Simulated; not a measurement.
Given this structure, the geometry relaxed with DFT, LDA (PW92), plane waves (420 eV) with PAW, scalar-relativistic; the starting structure was generated, so it need not be a known form of this composition, written in its standard cell:

```yaml
crystal:
  lattice:
    - [4.31871, 0.00000, 0.00000]
    - [-2.15935, 3.74011, 0.00000]
    - [0.00000, 0.00000, 2.70381]
  atoms:
    - { symbol: Re, position: [0.00000, 0.00000, 0.00000] }
    - { symbol: Re, position: [0.33333, 0.66667, 0.50000] }
    - { symbol: Re, position: [0.66667, 0.33333, 0.50000] }
```

Q: Predict the [101] zone-axis pattern (80 kV, kinematic, B = 0.3 Å²).

A: The spots form a centred rectangular net whose two shortest vectors correspond to d = 3.74 Å and 2.19 Å, 73.0° apart. They are 0 1 0 (itself too weak to see) and 1 0 -1. The pattern has symmetry 2mm. Reflections such as 0 1 0, 0 2 0, 2 -2 -2 are allowed by the space group alone, but for these atoms absent or too weak to see.

Strongest reflections with d > 0.80 Å, one of each family (|F|² from tabulated Gaussian fits of the electron scattering factors, times a small damping for the curvature of the Ewald sphere):

```json
{"hkl": "1 0 -1", "d (Å)": "2.191", "I (strongest = 100)": "100"}
{"hkl": "0 3 0", "d (Å)": "1.247", "I (strongest = 100)": "74"}
{"hkl": "2 -1 -2", "d (Å)": "1.146", "I (strongest = 100)": "60"}
{"hkl": "1 2 -1", "d (Å)": "1.253", "I (strongest = 100)": "33"}
{"hkl": "2 2 -2", "d (Å)": "0.844", "I (strongest = 100)": "25"}
{"hkl": "1 3 -1", "d (Å)": "0.968", "I (strongest = 100)": "17"}
```

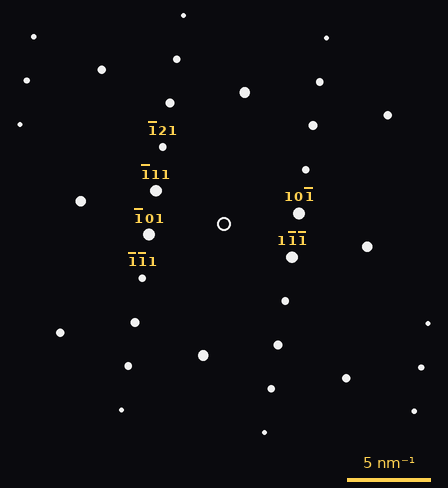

Calculated pattern, seen from the source side with [101] pointing towards the source.

Timing: the run behind this (3 atoms in its input) took 15 s on 2 threads of Arm Neoverse V1. The host was shared, so the time is rough. The program was a development build.
